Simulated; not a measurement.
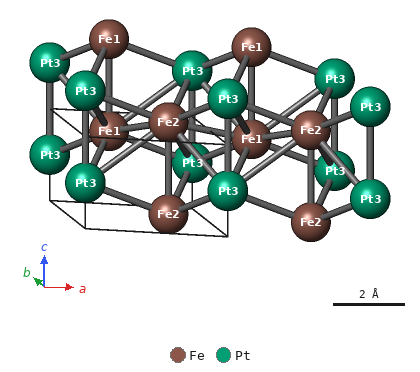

**Figure 1.** The input geometry (ball-and-stick view of the cell of the calculation, repeated 2 × 1 × 2, seen slightly off an axis; atoms are numbered from 1 in the order of the input). An atom can appear more than once, as a periodic image.

**Band-structure calculation, with input and output: Fe2Pt**

The run: band-structure calculation of Fe2Pt (3 atoms in the cell). Method and program: DFT PBE, scalar-relativistic, plane waves, PAW, spin-polarised.

The structure was made by a generator, so it may or may not be a known phase. Figures and captions count atoms from 1; the log counts them from 0 in places.

**What the program printed**
```
Warning: the band count 32 (scf.n_extra_bands) hosts the net moment |M| = 6.5900 μB (N_el = 50) but caps the reachable moment at 2·n_bands − N_el = 14.0000 μB, below the 34 bands that the automatic rule leaves for it — a moment growing past the seed, or the majority channel's smearing tail, pins there with fewer empty majority states than that count leaves; raise or omit scf.n_extra_bands unless the cap is intended
Warning: checkpoint.read: spin seed differs: saved 3fd2f78ea3d9…, current e58c7bc5cd7a…; the loaded state replaces the seed-built initial guess (but the starting_ns of a DFT+U solve that opens without the state's occupation matrices), so the run may converge into the producing seed's basin, or, where the symmetry group that follows from this deck's starting moments and starting_ns does not hold the saved magnetisation, lose that magnetisation at its first build. Where atoms have moved since the state was saved, this difference can also decide whether moments are moved with them. A self-consistent run of this deck without the state starts from its starting moments and, under a DFT+U term, its starting_ns
scf.n_extra_bands = 7 over 25 filled bands (N_el = 50.0): the run solves 32 bands
Engine: dft, x86_64-unknown-linux-gnu
Pseudopotentials: kind: paw
Pseudopotential: Fe, paw, valence charge 16, recommended cutoff 420 eV (normal), Fe.paw
Pseudopotential: Pt, paw, valence charge 18, recommended cutoff 420 eV (normal), Pt.paw
Functional definition: PBE
  parameter kappa = 0.804
  parameter beta = 0.06672455060314922
  exchange = pbe_x(kappa = kappa, mu = beta*pi^2/3)
  correlation = pbe_c(beta = beta)
Crystal: 3 atoms, lattice volume = 40.163 Å³
Basis set: ecut = 420 eV, 771 PW (Γ), exchange–correlation on 60×60×36 points (8 copies of the dense FFT grid, shifted against one another)
Bands: 32, of which v1, the nominal top of the filled ones, is band 25 counted from 1 (24 counted from 0)
Symmetry: 12 space group operations
Space group: P-3m1 (ITA 164), of the structure as read, at distance tolerance 3.4e-5 Å
Magnetic group: BNS 164.85 (UNI 1315), of the structure as read, at distance tolerance 3.4e-5 Å
k-points: 286 of 2592
Non-local potential: Fe, projectors of the file, l = 0: 3, l = 1: 2, l = 2: 3, l = 3: 1
Non-local potential: Pt, projectors of the file, l = 0: 3, l = 1: 2, l = 2: 2, l = 3: 1
PAW form: soft (Blöchl's): semilocal exchange-correlation on the pseudo side does not see the compensation charge
PAW one-centre angular grid: Fe, 590 points (default); XC on 64 Gauss nodes
PAW one-centre angular grid: Pt, 590 points (default); XC on 64 Gauss nodes
Initial density: read from a saved state, or passed on in memory by an earlier SCF of this step, an earlier step, the calling program or the single point that the run made first
Stability of the state it starts from, as read at its close in the collinear treatment: not read negative (Ritz values of 1 − χ₀K, real part plus size of imaginary part, from 0.66 to 1.7, by its mixing steps under the symmetry group of the SCF that read it); its run was given moments
Starting moments: Σ|m| = 6.59 μB on 3 of 3 sites; this step starts from the density that it was given
Initial wavefunctions: pseudopotential atomic-orbital guess
Functional: x = pbe(κ = 0.804, μ = 0.2195149727645171), c = pbe(β = 0.06672455060314922)
iter 1 solved again at ethr=3.07e-8 eV; its pass at ethr=3.10e-3 eV (dr2=1.54e-5 eV) is discarded
SCF iter   1: F=—  HF=-21484.185935 eV  |F-HF|=—  |Δ(HF+E_count)|=         —  Δρ=1.02e-6 (↑1.02e-6 ↓1.00e-6)  dr2=1.38e-9  dr2_m=6.82e-12  M=5.913 μB ∫|m|=6.199 μB  β_m=0.30  ethr=3.07e-8  ⟨swp⟩=3.0  Hψ=115376  notcnv=0
eigensolver tolerance schedule: the retry pair's looser diagonalisation over-reported the residual by 11105.03 of it (diagonalisation noise at 0.12 of the residual, at the tolerance the schedule requests for it); recorded, not acted on — ethr = c·dr2/N_el stays at c = 1.0e-1
preconditioner: auto → none  [metal: Δε(μ)=0.001 eV  Ē_g=6.956 eV  σ=0.100 eV  W_gap=0.01  n_scr=8 (ndim 8)  ℏωp=29.9 eV  f_vac=0.000  D(μ)=2.58/eV (n_scr^D=26)]
SCF iter   2: F=-21484.185935 eV  HF=-21484.185935 eV  |F-HF|=4.93e-9  |Δ(HF+E_count)|=   3.73e-9  Δρ=1.87e-6 (↑1.66e-6 ↓1.87e-6)  dr2=5.00e-9  dr2_m=1.58e-11  M=5.913 μB ∫|m|=6.199 μB  ethr=2.76e-12  ⟨swp⟩=8.3  Hψ=99604  notcnv=0
SCF 1 converged in 2 iterations: F = -21484.185935 eV  dr2 = 5.00e-9
  greatest PAW one-centre occupation: 1.002 electrons in one spin orbital (limit 2), on the Fe atom at site 1 (counted from 0), in its partial waves of l = 1
NSCF: frozen V_eff on 129 k-points
NSCF: frozen V_eff on 514 k-points
SCF converged after 2 iterations
Magnetization: 5.9131 μB (27.9565 up, 22.0435 down)
Absolute magnetization: 6.2001 μB (∫|ρ↑−ρ↓|, with the PAW one-centre terms)
Spin contamination: 0.1410 ħ² per cell (⟨S²⟩ above its minimum at these occupations)
Per-site moments (μB) at R_I (Å): [(2.761350006169839, 1.0275608594152204), (2.7613500061698404, 1.0275608594152204), (0.46288325583944, 1.0820926804126971)]
Free energy (F): -21484.185935 eV
Harris-Foulkes:  -21484.185935 eV  (|F-HF|=4.93e-9)
Internal energy: -21484.173035 eV  (E = F + TS)
E sigma→0 (E₀):  -21484.179485 eV
Entropy (-TS):   -0.012901 eV (-4.300 meV/atom)
Fermi energy:    19.351460 eV
--- Per-component energies (eV) ---
  E_band       = -607.180337
  E_kinetic    = 1332.256990
  E_local      = -5847.105130  (includes V_loc(G=0)·N_el)
  E_nonlocal   = 643.680578
  E_hartree    = 2380.119541
  E_xc         = -495.797419
  E_vxc        = -604.046244  (∫ρ·V_xc dr)
  E_paw        = -12190.398644  (= ΣΔE_a)
  E_vpaw       = -892.211604  (= ΣTr[D̂ρ^β])
  E_aug_tail   = 0.001797  (compensation charges beyond the density's cutoff)
  E_ewald      = -7306.930747
  E_smearing   = -0.012901  (= −TS)
  E_closure    = 0.000000  (closes the sum)
  Σ components = -21484.185935   (vs F -21484.185935, Δ=0.00e0)
--- Forces (eV/Å), atoms counted from 1 ---
  atom   1  Fe     0.00000000     0.00000000    -0.00364472
  atom   2  Fe     0.00000000    -0.00000000     0.00364472
  atom   3  Pt     0.00000000     0.00000000     0.00000000
  max |Σ_I F_I| component: 8.41e-30 eV/Å
--- Stress (GPa, compression-positive) ---
        0.036267      -0.000000       0.000000
       -0.000000       0.036267       0.000000
        0.000000       0.000000       0.045864
  P = ⅓ Tr σ = 0.0395 GPa (0.395 kbar)
--- Band table (eV; the first three rows and the last of 572) ---
  k-point 0 ↑: bands = ["-79.4550", "-69.1298", "-69.0857", "-35.2476", "-35.2476", "-35.1012", "-35.1012", "-35.0657", "-35.0614", "-33.6752", "-33.6752", "-33.5195", "10.0836", "13.3846", "14.8694", "14.8694", "15.9765", "16.0242", "16.0242", "16.3291", "16.3291", "16.5597", "17.5983", "17.5983", "17.6372", "17.6372", "18.3696", "18.3696", "25.1774", "25.1774", "26.4119", "26.7587"]
  k-point 1 ↑: bands = ["-79.4543", "-69.1294", "-69.0853", "-35.2471", "-35.2471", "-35.1008", "-35.1008", "-35.0703", "-35.0645", "-33.6743", "-33.6743", "-33.5320", "10.1698", "13.4753", "14.8418", "14.8418", "15.8944", "15.8944", "16.0313", "16.3680", "16.3680", "16.6057", "17.5974", "17.5974", "17.6571", "17.6571", "18.3851", "18.3851", "25.2935", "25.2935", "26.4301", "26.7876"]
  k-point 2 ↑: bands = ["-79.4525", "-69.1281", "-69.0844", "-35.2458", "-35.2458", "-35.0994", "-35.0994", "-35.0829", "-35.0740", "-33.6715", "-33.6715", "-33.5678", "10.4227", "13.7393", "14.7611", "14.7611", "15.6100", "15.6100", "16.1926", "16.4037", "16.4037", "16.7441", "17.5990", "17.5990", "17.7095", "17.7095", "18.4288", "18.4288", "25.6212", "25.6212", "26.4869", "26.8753"]
  k-point 285 ↓: bands = ["-79.1422", "-65.8843", "-65.8843", "-33.5935", "-33.2917", "-33.2917", "-32.1115", "-32.0836", "-32.0836", "-31.9942", "-31.9942", "-31.9183", "13.9746", "13.9746", "15.2606", "16.1678", "16.1678", "17.6889", "17.6889", "17.9442", "18.9652", "19.2373", "19.2373", "20.0842", "21.2079", "21.4428", "21.4428", "22.4381", "23.4239", "23.4239", "25.8682", "26.9001"]
--- Löwdin populations: 3 sites ---
  site symbol       q [e]    m [muB]
     0     Fe     15.6574     2.8008
     1     Fe     15.6574     2.8008
     2     Pt     18.0451     0.4960
  spilling = 0.012799 (of n_electrons = 50.000000)
--- Bader charges: 3 sites ---
  site symbol  charge [e]  shift [e]    m [muB]
     0     Fe      0.4187     0.0011     2.7801
     1     Fe      0.4187     0.0011     2.7801
     2     Pt     -0.8374     0.0022     0.3528
  estimated error of the sums over rays = 4.9e-4 e
```

**File bader_charges.tsv**
```
# site	symbol	x_ang	y_ang	z_ang	partial_charge_e	electrons	volume_ang3	relative_density_drop	shared_charge_e	partial_wave_shift_e	spin_moment_mub
# quadrature_error_electrons = 4.9e-4
0	Fe	0.0000	2.4164	2.3448	0.41869	25.58131	11.03	-	0.41869	0.00108	2.78012
1	Fe	2.0926	1.2082	0.3027	0.41870	25.58130	11.03	-	0.41870	0.00108	2.78012
2	Pt	0.0000	0.0000	1.3238	-0.83739	78.83739	18.11	-	-0.83739	0.00216	0.35285
```

**File populations.tsv**
```
# site	symbol	l	j	q_up	q_dn
# orbitals = lowdin
# n_electrons = 50.000000
# spilling = 0.012799
0	Fe	0_3S	-	0.994410	0.994822
0	Fe	0_4S	-	0.426777	0.454701
0	Fe	1_3P	-	2.998959	2.998517
0	Fe	2_3D	-	4.808979	1.980283
1	Fe	0_3S	-	0.994410	0.994822
1	Fe	0_4S	-	0.426777	0.454701
1	Fe	1_3P	-	2.998959	2.998517
1	Fe	2_3D	-	4.808979	1.980283
2	Pt	0_5S	-	0.991219	0.990988
2	Pt	0_6S	-	0.544777	0.567343
2	Pt	1_5P	-	2.997985	2.997676
2	Pt	2_5D	-	4.736573	4.218584
```

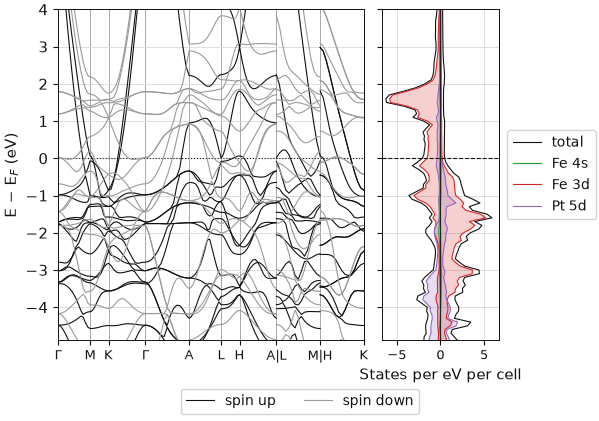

**Figure 2.** Band structure along Γ–M–K–Γ–A–L–H–A|L–M|H–K and density of states (projected on Löwdin-orthogonalised atomic shells), with energies from the Fermi level. Bands cross the Fermi level: a metal at this level of theory.

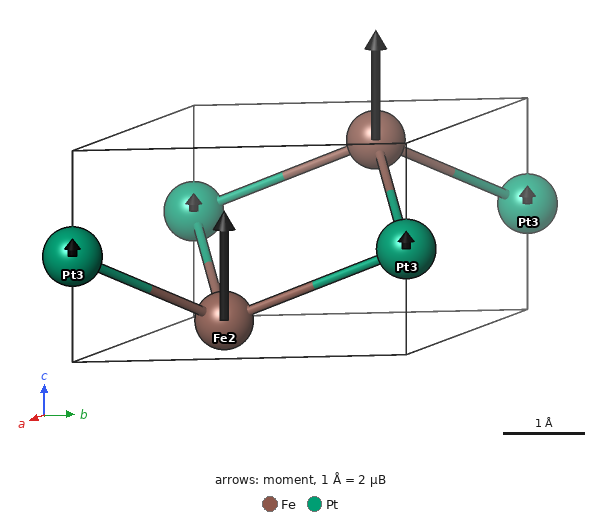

**Figure 3.** Magnetic moments of the sites as black arrows (ball-and-stick view of the cell of the calculation, seen slightly off an axis; atoms are numbered from 1 in the order of the input); small moments hardly show. The run is collinear, so the axis drawn is arbitrary. Site moments: Fe1, Fe2 (2.76 μB); Pt3 (0.46 μB). They are counted near the atoms and needn't add up to the moment of the cell.

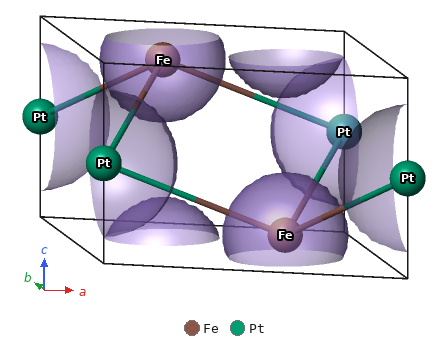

**Figure 4.** Isosurface of the valence charge density (pseudo) at 1 e/Å³ (purple), seen slightly off an axis. Sticks mark near contacts. The outline is the cell set on symmetry axes. At this value the density breaks into separate islands; it holds about 75 % of the electrons treated as valence (semicore included). It is pinched off along the Fe–Fe (2.49 Å), Fe–Pt (2.62 Å), Pt–Pt (2.65 Å) and Fe–Fe (2.65 Å) contacts. On the grid the lowest density along these lines, outside the cores, is 0.33 e/Å³ (Fe–Fe, 2.49 Å), 0.36 e/Å³ (Fe–Pt, 2.62 Å), 0.47 e/Å³ (Pt–Pt, 2.65 Å) and 0.25 e/Å³ (Fe–Fe, 2.65 Å). In a PAW calculation such maps are meaningful between the atoms, not at the nuclei.

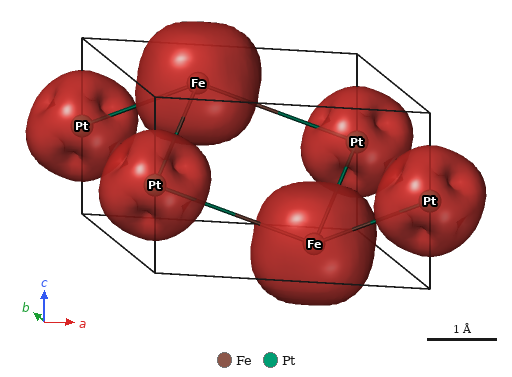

**Figure 5.** Isosurface of the spin density (up minus down) at +0.1 e/Å³ (red), seen slightly off an axis. Sticks mark near contacts. The outline is the cell set on symmetry axes. The cell of the calculation (3 atoms) carries 5.9 μB net.

This output came from the following input.

**Input**
```yaml
crystal:
  lattice:
    - [4.185286128, 0.0, 0.0]
    - [-2.092643064, 3.624564109, 0.0]
    - [0.0, 0.0, 2.6475332543]
  atoms:
    - { symbol: Fe, position: [0.3333333333, 0.6666666667, 0.8856701776], spin: 3.04 }
    - { symbol: Fe, position: [0.6666666667, 0.3333333333, 0.1143298224], spin: 3.04 }
    - { symbol: Pt, position: [0.0, 0.0, 0.5], spin: 0.51 }
basis:
  ecutwfc: 420
kpoints:
  mp_grid: { grid: [12, 12, 18] }
  band_path:
    path:
      - [[0.0, 0.0, 0.0], [0.5, 0.0, 0.0], [0.33333333, 0.33333333, 0.0], [0.0, 0.0, 0.0], [0.0, 0.0, 0.5], [0.5, 0.0, 0.5], [0.33333333, 0.33333333, 0.5], [0.0, 0.0, 0.5]]
      - [[0.5, 0.0, 0.5], [0.5, 0.0, 0.0]]
      - [[0.33333333, 0.33333333, 0.5], [0.33333333, 0.33333333, 0.0]]
    npoints: 14
hamiltonian:
  xc: pbe
scf:
  occupations: { method: gaussian, width: 0.1 }
  n_extra_bands: 7
output:
  forces: true
  stress: true
  eigenvalues: true
  populations: true
  dos: { projected: true, de: 0.02, nscf_kmesh: { grid: [15, 15, 22] } }
  bader: true
  write_density: true
  write_potential: true
  elf: true
  volumetric_format: npy
magnetization:
  spin_polarized: true
checkpoint:
  read: start.run
  write: ck
  compress: false
  write_wavefunctions: false
  write_every: 100000
```

Command:
```bash
dft run input.yaml --threads 1 --pin off --max-ram 2560MiB --backend cpu --events-out ev --progress --plain --runs-dir out
```

**Summary**

| quantity | value |
| --- | --- |
| outcome | converged |
| space group (tolerance 0.01 Å) | P-3m1 (164) |
| electrons treated | 50 |
| free energy | −21484.1859 eV |
| Fermi energy | 19.351 eV |
| gap on the k-point mesh | none (metallic) |
| net moment of the cell | 5.91 μB |
| integrated absolute moment | 6.20 μB |
| pressure | 0.04 GPa |
| largest force (length of the vector) | 0.004 eV/Å |
| hardware | 1 thread of Intel Xeon @ 3.00GHz (Skylake/Cascade Lake), 12 GiB of memory available, shared host |
| wall time | 1.7 min |
| peak memory | 0.81 GiB |

Notes on the run: no lower state was ruled out. Spin–orbit coupling is left out, which matters for Pt.
